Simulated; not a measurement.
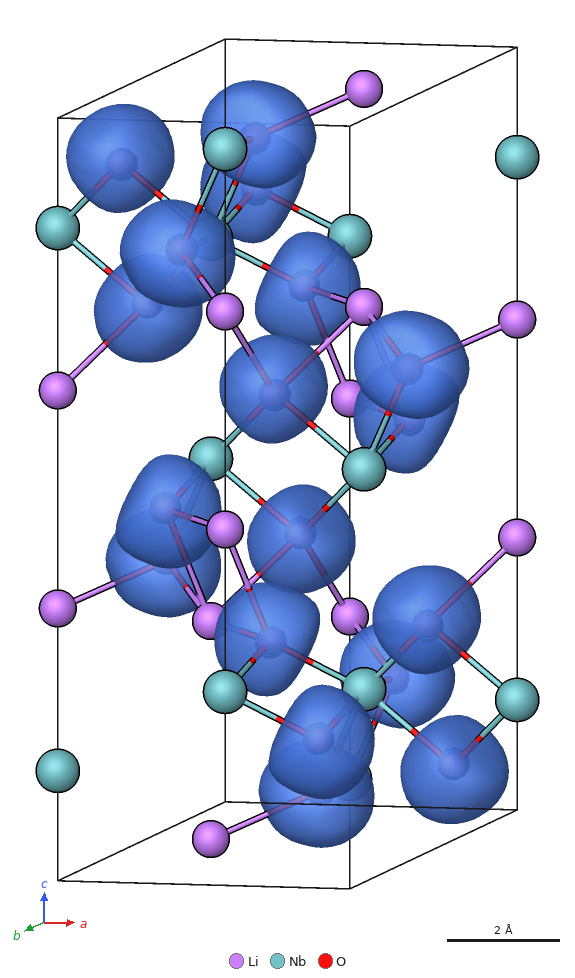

LiNbO$_{3}$. Isosurface of the electron localisation function at 0.6 (blue), seen at an oblique angle. Only the valence region is drawn (cores and ρ < 0.01 e/Å³ removed). Sticks mark near contacts.

Space group R-3; started from the ilmenite prototype, which need not be the ambient phase.

Theory: DFT, PBE, plane waves, PAW.

Core electrons are frozen (PAW), and the valence fields are smoothed inside the atomic spheres.

> Where are the electrons localised?

At this value the surface marks out 18 regions wrapped around O (the valence shell of each), counted in one cell of 30 atoms. Regions shared between cells count once. Along the contacts the grid gives the following. Nb–O (1.89 Å): the ELF peaks at about 0.80 in the valence shell of O, 0.6 Å from its nucleus, and drops to about 0.30 between the two atoms: no localised pair shows between them. Li–O (2.17 Å): the ELF peaks at about 0.85 in the valence shell of O, 0.7 Å from its nucleus, and falls to about 0 next to Li (a closed-shell, largely ionic contact).

Cost: the PBE relaxation behind this (10 atoms in its input) needed 41 s on 2 threads of AMD EPYC 7R13 (Zen 3), with a peak memory of 0.72 GiB. The command was `dft run input.yaml --threads 2 --pin off --max-ram 20275MiB --backend cpu --events-out ev --progress --plain --runs-dir out`. The host was shared, and the program was a development build.
